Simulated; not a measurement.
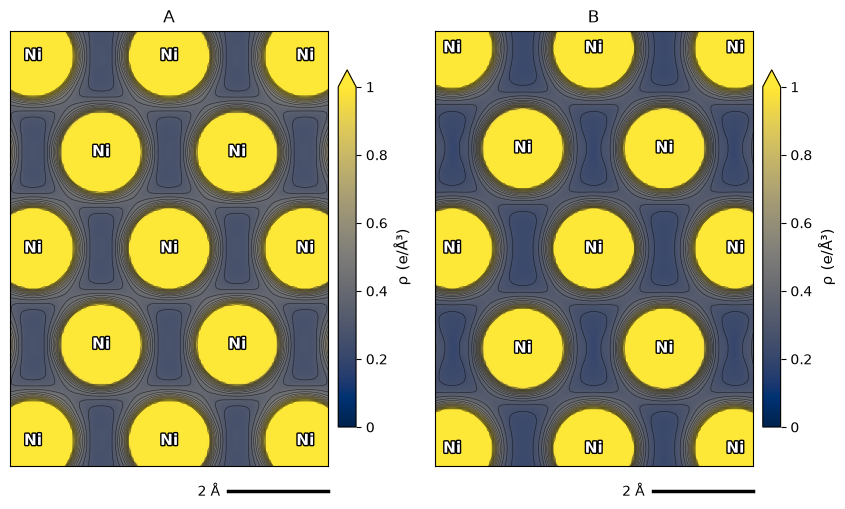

Ni. The valence electron density of two cells that differ in size, on the (101̄) plane of each (indices in the axes of the calculation cell), at one length scale and on one colour scale: B has 11.3 Å³ an atom and A 10.0.

Computed with an electronic-structure code, DFT, r2SCAN, plane waves (500 eV) with PAW, scalar-relativistic.

In a PAW calculation such maps are meaningful between the atoms, not at the nuclei.

The larger cell:

```
CELL_PARAMETERS angstrom
2.82522 0.00000 0.00000
0.00000 2.82522 0.00000
0.00000 0.00000 2.82522
ATOMIC_POSITIONS crystal
Ni 0.00000 0.00000 0.00000
Ni 0.50000 0.50000 0.50000
```

The smaller cell: a = 2.716 Å, b = 2.716 Å, c = 2.716 Å, α = 90.00°, β = 90.00°, γ = 90.00°.

Q: What changes from the larger cell to the smaller?

A: From the larger cell to the smaller, the shortest Ni–Ni contact goes from 2.45 to 2.35 Å, and the density at its midpoint from 0.32 to 0.39 e/Å³; the pressure goes from −12 to 13 GPa.

Of two timed runs behind this (r2SCAN equation of state; inputs of 2 atoms), the shorter took 37 s of wall time and the longer 43 s, on one thread of Intel Xeon Platinum 8259CL (Skylake/Cascade Lake). The hosts were shared, so the times are rough. The program was a development build.
